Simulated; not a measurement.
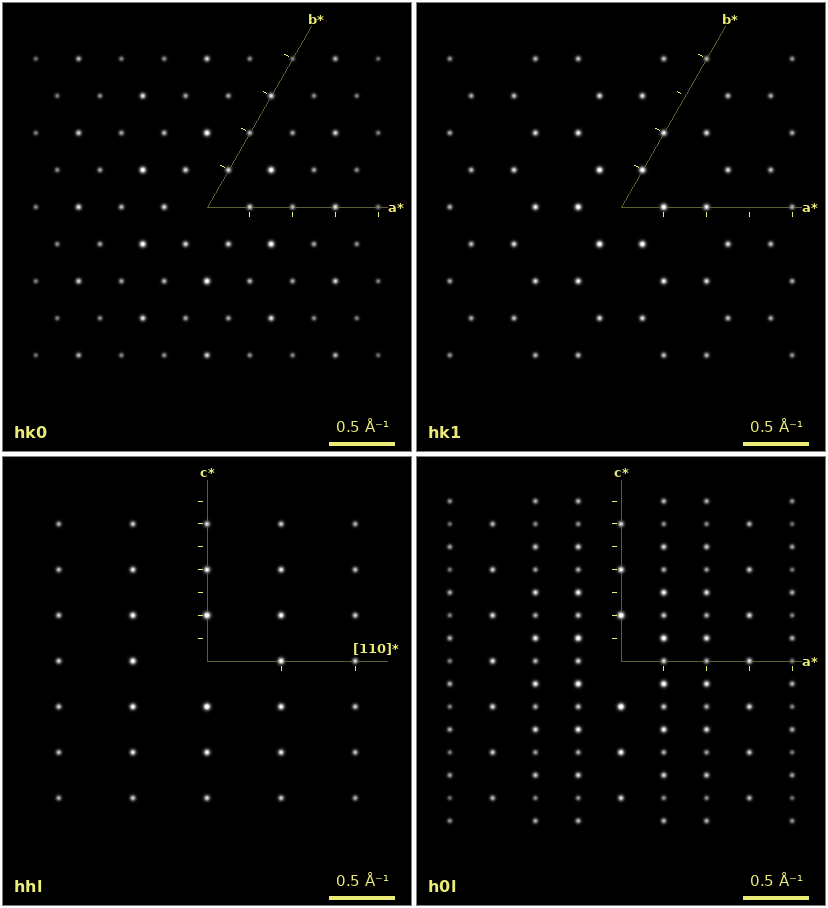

Simulated precession-type sections (X-rays; kinematic intensities, B = 0.5 Å²). The ticks mark integer indices of the conventional cell.

The compound is In. Structure: the input geometry of an electronic-structure calculation (not necessarily at equilibrium); the starting structure was generated, so it need not be a known form of this composition.

Read the reciprocal cell and give the direct cell.

Answer. a* = 0.334, b* = 0.334, c* = 0.178 Å⁻¹, γ* = 60°; the cell is hexagonal with a = 3.46 Å, c = 5.61 Å (hexagonal axes).

Which reflection conditions do the layers show?

Answer. Reflections are present only under these conditions. hkl: no condition; hk0: no condition; h0l: no condition; hhl: l = 2n; 00l: l = 2n. The lattice is primitive (P). Further gaps, such as 3 0 1, 0 3 1, 3 0 3, come from atoms on special positions, not from the group's general conditions.

Which space groups fit?

Answer. The intensities have Laue symmetry 6/mmm (the hk0 layer shows 6mm, hk1 shows 6mm). With these conditions the candidates are P6_3mc (No. 186), P-62c (No. 190), P6_3/mmc (No. 194). Diffraction geometry alone does not choose among them; the structure has P6_3/mmc.

Time and hardware: the calculation behind this (2 atoms in its input) took 3.9 s on 2 threads (processor not recorded). The program was a development build.
